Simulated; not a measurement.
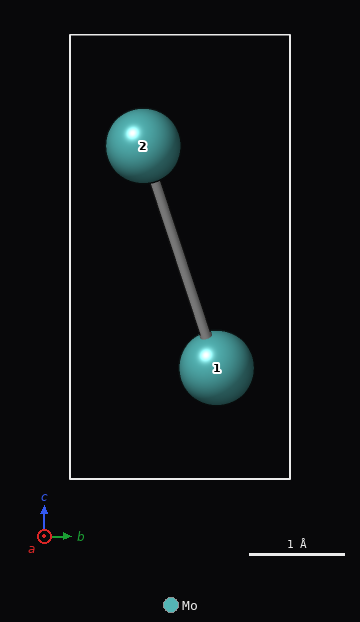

**Figure 1.** The starting structure (ball-and-stick view of the cell of the calculation, along the a axis; atoms are numbered from 1 in the order of the input). Near neighbours in the crystal (not all of them lie inside the picture): Mo has 12 Mo at 2.67 to 2.80 Å.

# Geometry relaxation, with input and output: Mo

The run: geometry relaxation of Mo (P6₃/mmc, 2 atoms in the cell). Method and program: DFT, PBE, all-electron LAPW, scalar-relativistic, no spin polarisation.

It belongs to a series of runs on one base structure; here: hcp relaxed under pressure, LAPW. Figures and captions count atoms from 1; the log counts them from 0 in places.

## Log
```
The last accepted step is kept in [file] (removed where the run ends without a failure and the disk answers)
LAPW: plane waves up to 8.868 Å⁻¹, error target 5.0e-4 eV per atom; small_component_spin mean_spin; Mo in spheres of 1.297 Å, 30 of its electrons in bands, Dirac shells [] (how accurate: hamiltonian.pseudopotentials.lapw.basis_error, Limitations)
Engine: dft, aarch64-unknown-linux-gnu
Pseudopotentials: kind: all_electron
Pseudopotential: Mo, LAPW, valence charge 30, lapw/all_electron/scalar/gaussian/Mo, Koelling and Harmon's equation, gaussian nucleus
Functional definition: PBE
  parameter kappa = 0.804
  parameter beta = 0.06672455060314922
  exchange = pbe_x(kappa = kappa, mu = beta*pi^2/3)
  correlation = pbe_c(beta = beta)
Crystal: 2 atoms, lattice volume = 28.956 Å³
Basis set: ecut = 299.61433182185294 eV, 337 PW (Γ), exchange–correlation at level 2
Bands: 36, of which v1, the nominal top of the filled ones, is band 30 counted from 1 (29 counted from 0)
Symmetry: 24 space group operations
Space group: P63/mmc (ITA 194), of the structure as read, at distance tolerance 3.1e-5 Å
k-points: 150 of 2304
Non-local potential: Mo, projectors of the file, none
Initial density: superposition of atomic densities (chi_scale 0.1, normalization cell)
Initial wavefunctions: plane waves of lowest kinetic energy (no species holds an atomic orbital)
Functional: x = pbe(κ = 0.804, μ = 0.2195149727645171), c = pbe(β = 0.06672455060314922)
iter 1 solved again at ethr=9.24e-4 eV; its pass at ethr=1.00e-1 eV (dr2=5.55e-1 eV) is discarded
SCF iter   1: F=—  HF=-220355.450092 eV  |F-HF|=—  |Δ(HF+E_count)|=         —  Δρ=5.71e-2  dr2=5.56e-1  ethr=9.24e-4  ⟨swp⟩=2.3  Hψ=33219  notcnv=0
preconditioner: auto → Kerker (q_TF=auto, 3.081 Å⁻¹)  [metal: Δε(μ)=0.021 eV  Ē_g=6.706 eV  σ=0.050 eV  W_gap=0.10  n_scr=22 (ndim 8)  ℏωp=23.9 eV  f_vac=0.000  D(μ)=1.97/eV (n_scr^D=22)]
SCF iter   2: F=—  HF=-220354.580850 eV  |F-HF|=—  |Δ(HF+E_count)|=   8.69e-1  Δρ=2.57e-2  dr2=1.35e-1  ethr=9.24e-4  ⟨swp⟩=2.0  Hψ=17100  notcnv=0
SCF iter   3: F=—  HF=-220354.542853 eV  |F-HF|=—  |Δ(HF+E_count)|=         —  Δρ=1.42e-2  dr2=4.83e-2  ethr=2.25e-4  ⟨swp⟩=2.0  Hψ=16319  notcnv=0
the basis was enlarged: its passes take 389.4 KiB over the memory plan, 2 of 2 planned eigensolver slots
SCF iter   4: F=—  HF=-220354.540859 eV  |F-HF|=—  |Δ(HF+E_count)|=   1.99e-3  Δρ=4.93e-3  dr2=7.05e-3  ethr=8.06e-5  ⟨swp⟩=2.0  Hψ=15736  notcnv=0
iter 5 solved again at ethr=5.44e-7 eV; its pass at ethr=1.17e-5 eV (dr2=3.27e-4 eV) is discarded
SCF iter   5: F=—  HF=-220354.541762 eV  |F-HF|=—  |Δ(HF+E_count)|=   9.04e-4  Δρ=1.14e-3  dr2=3.26e-4  ethr=5.44e-7  ⟨swp⟩=2.0  Hψ=27526  notcnv=0
SCF iter   6: F=—  HF=-220354.541755 eV  |F-HF|=—  |Δ(HF+E_count)|=   6.94e-6  Δρ=3.04e-4  dr2=2.17e-5  ethr=5.43e-7  ⟨swp⟩=2.0  Hψ=16313  notcnv=0
SCF iter   7: F=—  HF=-220354.541752 eV  |F-HF|=—  |Δ(HF+E_count)|=   2.99e-6  Δρ=3.98e-5  dr2=4.41e-7  ethr=3.62e-8  ⟨swp⟩=2.0  Hψ=16313  notcnv=0
SCF iter   8: F=-220354.541752 eV  HF=-220354.541752 eV  |F-HF|=4.12e-8  |Δ(HF+E_count)|=   1.25e-7  Δρ=1.48e-5  dr2=5.83e-8  ethr=7.35e-10  ⟨swp⟩=2.1  Hψ=16328  notcnv=0
SCF 1 converged in 8 iterations: F = -220354.541752 eV  dr2 = 5.83e-8
relax step   1: F+E_penalty+E_count = -220354.54175204 eV  Δ(F+E_penalty+E_count) = +0.000e0 eV  max|allowed force component| = 1.388e-17 eV/Å  Δτ_max = 0.0000 Å  P = +31.020 GPa  Ω = 28.956 Å³  (8 SCF iters, accepted)
Crystal: 2 atoms, lattice volume = 28.963 Å³
Basis set: ecut = 299.5719550546362 eV, 337 PW (Γ), exchange–correlation at level 2
Initial density: handed on by an earlier stage of this run
Initial wavefunctions: those handed on with the density
iter 1 solved again at ethr=1.27e-10 eV; its pass at ethr=1.00e-1 eV (dr2=7.62e-8 eV) is discarded
SCF iter   1: F=—  HF=-220354.542941 eV  |F-HF|=—  |Δ(HF+E_count)|=         —  Δρ=3.62e-5  dr2=3.62e-7  ethr=1.27e-10  ⟨swp⟩=4.9  Hψ=30178  notcnv=0
preconditioner: auto → Kerker (q_TF=auto, 3.080 Å⁻¹)  [metal: Δε(μ)=0.007 eV  Ē_g=6.339 eV  σ=0.050 eV  W_gap=0.04  n_scr=22 (ndim 8)  ℏωp=23.9 eV  f_vac=0.000  D(μ)=2.36/eV (n_scr^D=34)]
SCF iter   2: F=—  HF=-220354.542941 eV  |F-HF|=—  |Δ(HF+E_count)|=   2.26e-7  Δρ=2.23e-5  dr2=1.48e-7  ethr=1.27e-10  ⟨swp⟩=2.1  Hψ=16328  notcnv=0
SCF iter   3: F=-220354.542941 eV  HF=-220354.542941 eV  |F-HF|=9.66e-9  |Δ(HF+E_count)|=   4.60e-8  Δρ=7.43e-6  dr2=1.81e-8  ethr=1.27e-10  ⟨swp⟩=2.3  Hψ=16356  notcnv=0
SCF 2 converged in 3 iterations: F = -220354.542941 eV  dr2 = 1.81e-8
relax step   2: F+E_penalty+E_count = -220354.54294077 eV  Δ(F+E_penalty+E_count) = -1.189e-3 eV  max|allowed force component| = 6.939e-18 eV/Å  Δτ_max = 0.0000 Å  P = +30.950 GPa  Ω = 28.963 Å³  (3 SCF iters, rejected (line search))
Crystal: 2 atoms, lattice volume = 28.959 Å³
Basis set: ecut = 299.5999507592718 eV, 337 PW (Γ), exchange–correlation at level 2
iter 1 solved again at ethr=9.24e-12 eV; its pass at ethr=1.00e-1 eV (dr2=5.54e-9 eV) is discarded
SCF iter   1: F=—  HF=-220354.542156 eV  |F-HF|=—  |Δ(HF+E_count)|=         —  Δρ=1.22e-5  dr2=4.01e-8  ethr=1.10e-11 (applied; sched 9.24e-12)  ⟨swp⟩=5.0  Hψ=31104  notcnv=0
preconditioner: auto → Kerker (q_TF=auto, 3.080 Å⁻¹)  [metal: Δε(μ)=0.008 eV  Ē_g=6.340 eV  σ=0.050 eV  W_gap=0.04  n_scr=22 (ndim 8)  ℏωp=23.9 eV  f_vac=0.000  D(μ)=2.36/eV (n_scr^D=34)]
SCF iter   2: F=-220354.542156 eV  HF=-220354.542156 eV  |F-HF|=1.02e-8  |Δ(HF+E_count)|=   1.33e-7  Δρ=6.85e-6  dr2=1.42e-8  ethr=9.24e-12  ⟨swp⟩=3.0  Hψ=17326  notcnv=0
SCF 3 converged in 2 iterations: F = -220354.542156 eV  dr2 = 1.42e-8
relax step   3: F+E_penalty+E_count = -220354.54215597 eV  Δ(F+E_penalty+E_count) = -4.039e-4 eV  max|allowed force component| = 8.095e-18 eV/Å  Δτ_max = 0.0000 Å  P = +30.997 GPa  Ω = 28.959 Å³  (2 SCF iters, accepted)
iter 1 solved again at ethr=7.13e-11 eV; its pass at ethr=1.00e-1 eV (dr2=4.28e-8 eV) is discarded
SCF iter   1: F=—  HF=-220354.542156 eV  |F-HF|=—  |Δ(HF+E_count)|=         —  Δρ=6.78e-6  dr2=1.39e-8  ethr=7.13e-11  ⟨swp⟩=5.9  Hψ=32656  notcnv=0
preconditioner: auto → Kerker (q_TF=auto, 3.080 Å⁻¹)  [metal: Δε(μ)=0.007 eV  Ē_g=6.340 eV  σ=0.050 eV  W_gap=0.04  n_scr=22 (ndim 8)  ℏωp=23.9 eV  f_vac=0.000  D(μ)=2.36/eV (n_scr^D=34)]
SCF iter   2: F=-220354.542156 eV  HF=-220354.542156 eV  |F-HF|=3.26e-9  |Δ(HF+E_count)|=   1.08e-7  Δρ=4.25e-6  dr2=5.70e-9  ethr=2.32e-11  ⟨swp⟩=2.0  Hψ=16313  notcnv=0
SCF 4 converged in 2 iterations: F = -220354.542156 eV  dr2 = 5.70e-9
relax step   4: F+E_penalty+E_count = -220354.54215602 eV  Δ(F+E_penalty+E_count) = -5.067e-8 eV  max|allowed force component| = 3.469e-18 eV/Å  Δτ_max = 0.0000 Å  P = +30.997 GPa  Ω = 28.959 Å³  stress off target by 5.93e-3 GPa  SCF on the basis re-selected at this cell (its energy is not comparable with the rows above)  (2 SCF iters)
```

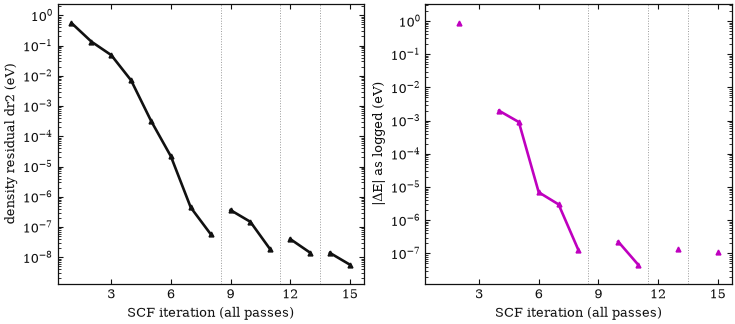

**Figure 2.** Convergence of the self-consistent field: density residual dr2 and size of the energy change against the SCF iteration. The dotted lines part the SCF passes of the relaxation: geometry steps, rejected trials and re-solves on a re-selected basis. The passes take 8, 3, 2 and 2 iterations.

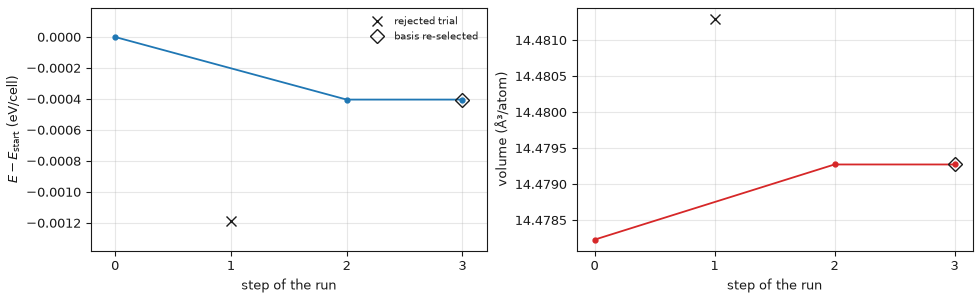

**Figure 3.** Progress of the relaxation, step by step (the first geometry is step 0 here and step 1 in the log). No atom moves by more than 0.005 Å. The lattice vectors keep their values. The space group stays P6_3/mmc (No. 194). Over 2 geometry steps the energy falls by 0.4 meV per cell of the calculation. All forces vanish by symmetry, so only the cell relaxes. Pressure: 31.02 GPa at the start and 31.00 GPa at the end. The line search rejected the trial step at point 1 (counted from 0) and went back. A last SCF at the same geometry on a re-selected plane-wave basis shifts the energy by next to nothing (0.0 meV per cell of the calculation). (Atoms are counted from 1 in the order of the input.)

```
basis re-selected at this cell: Δ(F+E_penalty+E_count) = -5.067e-8 eV, ΔP = +0.000 GPa vs the last step (what re-selecting the basis moved, after the strain that the cell walked since its last selection, with what the two solves' SCF thresholds leave and, on support functions, any second-order correction that the steps lacked; it is no measure of the basis error at this ecutwfc). This SCF's stress stands 5.93e-3 GPa from its target on what of the cell is left free (relax.cell.stress_tol is 3.00e-2 GPa) and its largest allowed force component is 3.47e-18 eV/Å (relax.f_tol is 5.00e-3 eV/Å): within both
SCF converged after 2 iterations
Free energy (F): -220354.542156 eV
Harris-Foulkes:  -220354.542156 eV  (|F-HF|=3.26e-9)
Internal energy: -220354.522852 eV  (E = F + TS)
E sigma→0 (E₀):  -220354.532504 eV
Entropy (-TS):   -0.019304 eV (-9.652 meV/atom)
Fermi energy:    25.257920 eV
--- Per-component energies (eV) ---
  E_band       = -8018.797898
  E_kinetic    = 228371.085039
  E_xc         = -6745.922689
  E_electrostatic = -441979.685202  (all electrons and nuclei)
  E_smearing   = -0.019304  (= −TS)
  E_closure    = 0.000000  (closes the sum)
  E_atoms      = -220333.846449  (free atoms, spherical and without spin; not in F)
  Σ components = -220354.542156   (vs F -220354.542156, Δ=0.00e0)
  Basis errors (estimates in eV, not in F): energy 1.2e-4 per atom: plane waves 1.0e-4 (5.5e-5 summed), levels above the bands 2.3e-87, relativity 4.9e-8, radial functions 1.7e-5, core shells 7.1e-7; eigenvalues (radial functions only) 3.1e-7; not estimated: angular momenta, meshes, grids; target (lapw.basis_error) 5.0e-4; muffin-tin radii Mo 1.297 Å
--- Forces (eV/Å), atoms counted from 1 ---
  atom   1  Mo     0.00000000     0.00000000     0.00000000
  atom   2  Mo     0.00000000    -0.00000000     0.00000000
  max |Σ_I F_I| component: 2.31e-18 eV/Å
--- Stress (GPa, compression-positive) ---
       30.994067       0.000000       0.000000
        0.000000      30.994067       0.000000
        0.000000       0.000000      31.004276
  P = ⅓ Tr σ = 30.9975 GPa (309.975 kbar)
--- Band table (eV; the first three rows and the last of 150) ---
  k-point 0: bands = ["-349.9333", "-349.9333", "-349.9333", "-349.9333", "-349.9333", "-349.9333", "-191.8183", "-191.8183", "-191.8183", "-191.8183", "-191.8086", "-191.8086", "-191.8086", "-191.8086", "-191.8005", "-191.8005", "-35.5857", "-35.3269", "-10.3661", "-8.8254", "-8.7247", "-8.7247", "-8.5666", "-8.5666", "18.1418", "20.0685", "23.4188", "24.4252", "24.4252", "25.0480", "25.0480", "26.3473", "26.7353", "26.7353", "29.0881", "29.0881"]
  k-point 1: bands = ["-349.9333", "-349.9333", "-349.9333", "-349.9333", "-349.9333", "-349.9333", "-191.8183", "-191.8183", "-191.8183", "-191.8183", "-191.8086", "-191.8086", "-191.8086", "-191.8086", "-191.8005", "-191.8005", "-35.5781", "-35.3349", "-10.3227", "-8.8754", "-8.7200", "-8.7200", "-8.5715", "-8.5715", "18.2720", "20.0961", "23.3659", "24.4014", "24.4014", "24.9947", "24.9947", "26.0265", "26.8587", "26.8587", "29.0761", "29.0761"]
  k-point 2: bands = ["-349.9333", "-349.9333", "-349.9333", "-349.9333", "-349.9333", "-349.9333", "-191.8183", "-191.8183", "-191.8183", "-191.8183", "-191.8086", "-191.8086", "-191.8086", "-191.8086", "-191.8005", "-191.8005", "-35.5561", "-35.3578", "-10.1967", "-9.0179", "-8.7064", "-8.7064", "-8.5853", "-8.5853", "18.6411", "20.1617", "23.2337", "24.3590", "24.3590", "24.8556", "24.8556", "25.2317", "27.1881", "27.1881", "29.0128", "29.0128"]
  k-point 149: bands = ["-349.9333", "-349.9333", "-349.9333", "-349.9333", "-349.9333", "-349.9333", "-191.8183", "-191.8183", "-191.8183", "-191.8183", "-191.8086", "-191.8086", "-191.8086", "-191.8086", "-191.8005", "-191.8005", "-35.1349", "-35.1314", "-10.0653", "-10.0634", "-9.7938", "-9.7333", "-9.0902", "-9.0731", "21.5373", "21.6176", "22.2992", "22.5577", "23.9918", "24.1008", "25.6402", "25.9129", "29.1138", "29.3051", "35.3580", "35.5387"]
--- Relaxed structure (3 steps of the walk, 2 accepted, 1 SCFs on fresh bases) ---
  F+E_penalty+E_count = -220354.54215602 eV   max|allowed force component| = 3.469e-18 eV/Å   (the final SCF, on the basis selected at the relaxed cell)
  cell:  # Å, volume = 28.9585 Å³
    - [2.6744950365316433, -2.8867124693223634e-11, 0.0]
    - [-1.337247518240822, 2.3161806439462267, 0.0]
    - [0.0, 0.0, 4.674793631083456]
  atoms:
    - { symbol: Mo, position: [0.33333333333333337, 0.6666666666666667, 0.25] }
    - { symbol: Mo, position: [0.6666666666666667, 0.33333333333333337, 0.7500000000000001] }
```

## Trajectory as extended XYZ (Å, eV, eV/Å), 4 frames, from step=1 to step=4
```
2
Lattice="2.6745 0.0000 0.0000 -1.3373 2.3162 0.0000 0.0000 0.0000 4.6743" Properties=species:S:1:pos:R:3:forces:R:3 step=1 energy=-220354.54175 pressure_GPa=31.02
Mo    0.0000    1.5441    1.1686    0.0000   0.0000   0.0000
Mo    1.3373    0.7721    3.5057    0.0000   0.0000   0.0000
2
Lattice="2.6745 0.0000 0.0000 -1.3373 2.3162 0.0000 0.0000 0.0000 4.6753" Properties=species:S:1:pos:R:3:forces:R:3 step=2 energy=-220354.54294 pressure_GPa=30.95 accepted=F
Mo    0.0000    1.5441    1.1688    0.0000   0.0000   0.0000
Mo    1.3373    0.7721    3.5065    0.0000   0.0000   0.0000
2
Lattice="2.6745 0.0000 0.0000 -1.3372 2.3162 0.0000 0.0000 0.0000 4.6748" Properties=species:S:1:pos:R:3:forces:R:3 step=3 energy=-220354.54216 pressure_GPa=31.00
Mo    0.0000    1.5441    1.1687    0.0000   0.0000   0.0000
Mo    1.3372    0.7721    3.5061    0.0000   0.0000   0.0000
2
Lattice="2.6745 0.0000 0.0000 -1.3372 2.3162 0.0000 0.0000 0.0000 4.6748" Properties=species:S:1:pos:R:3:forces:R:3 step=4 energy=-220354.54216 pressure_GPa=31.00
Mo    0.0000    1.5441    1.1687    0.0000   0.0000   0.0000
Mo    1.3372    0.7721    3.5061    0.0000   0.0000   0.0000
```

The run was set up as follows.

## Input file
```yaml
crystal:
  lattice:
    - [2.6745380425, 0.0, 0.0]
    - [-1.3372690212, 2.3162178882, 0.0]
    - [0.0, 0.0, 4.6743067327]
  atoms:
    - { symbol: Mo, position: [0.3333333333, 0.6666666667, 0.25] }
    - { symbol: Mo, position: [0.6666666667, 0.3333333333, 0.75] }
kpoints:
  mp_grid: { grid: [16, 16, 9] }
scf:
  occupations: { method: fermi_dirac, width: 0.05 }
hamiltonian:
  xc: pbe
  pseudopotentials: { kind: all_electron, lapw: { basis_error: 0.0005 } }
output:
  forces: true
  stress: true
  eigenvalues: true
relax:
  f_tol: 0.005
  max_steps: 12
  cell: { p_target: 31.0, stress_tol: 0.03 }
```

Launch command:
```bash
dft run input.yaml --threads 2 --pin off --max-ram 5120MiB --backend cpu --events-out ev --progress --plain --runs-dir out
```

## Summary

```json
{"quantity": "outcome", "value": "converged"}
{"quantity": "space group (tolerance 0.01 Å)", "value": "P6₃/mmc (194)"}
{"quantity": "electrons in bands (core shells apart)", "value": "60"}
{"quantity": "free energy", "value": "−220354.5422 eV"}
{"quantity": "Fermi energy", "value": "25.258 eV"}
{"quantity": "pressure", "value": "31.00 GPa"}
{"quantity": "final volume", "value": "28.96 Å³"}
{"quantity": "largest force (length of the vector) at the end", "value": "under 0.001 eV/Å"}
{"quantity": "final cell", "value": "a = 2.674 Å, b = 2.674 Å, c = 4.675 Å, α = 90.00°, β = 90.00°, γ = 120.00°"}
{"quantity": "hardware", "value": "2 threads of Arm Neoverse V2, 24 GiB of memory available, shared host"}
{"quantity": "wall time", "value": "52 s (CPU time 1.7 min)"}
{"quantity": "peak memory", "value": "0.63 GiB"}
```

## Remarks

The cell was relaxed to the target pressure of the input; what is minimised is then the enthalpy E + pV.
